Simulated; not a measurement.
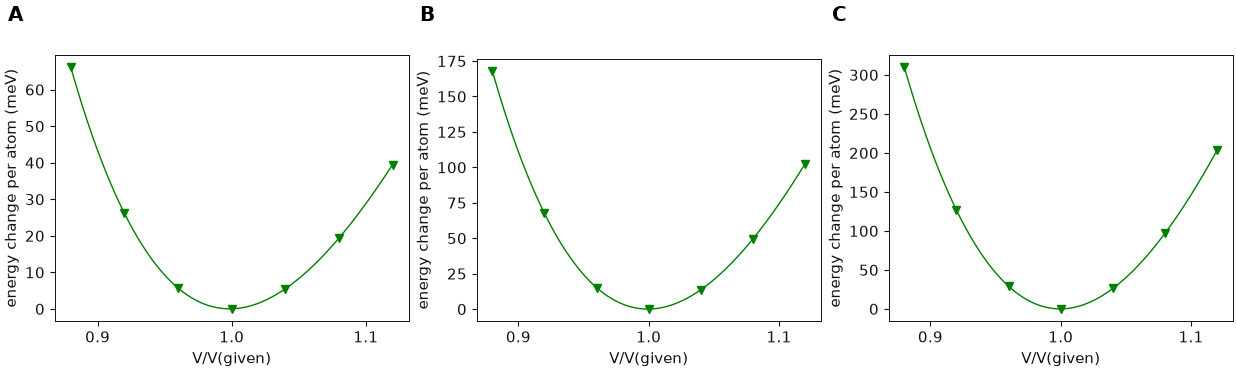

Each panel shows the energy change per atom against V/V(given) for one of these solids: Cd, Im-3m (No. 229), 21.3 Å³/atom; Pd, P6/mmm (No. 191), 14.9 Å³/atom; Re, P6/mmm (No. 191), 14.8 Å³/atom.

Computed with an electronic-structure code: plane-wave DFT, scalar-relativistic PAW made under PBE with cores redone for the functional, no dispersion; the given relaxed cell is scaled uniformly, energy at zero smearing counts from the unscaled cell, pressure at the given Fermi-Dirac smearing is positive in compression. Level: PBEsol, no spin polarisation.

**Which panel belongs to which solid?**

A is Cd (energy change per atom from 0.00 meV to 66.09 meV, V0 21.32 Å³/atom, B0 52.5 GPa); B is Pd (energy change per atom from 0 meV to 168 meV, V0 14.88 Å³/atom, B0 193 GPa); C is Re (energy change per atom from 0 meV to 310 meV, V0 14.78 Å³/atom, B0 373 GPa).

Cost: 21 timed runs behind this (PBEsol equation of state) needed 0.76 to 4.4 s of wall time each (median 2.7 s), on 2 threads of Arm Neoverse V1 or Arm Neoverse V2 (where recorded). Some hosts were shared, and the program was a development build.
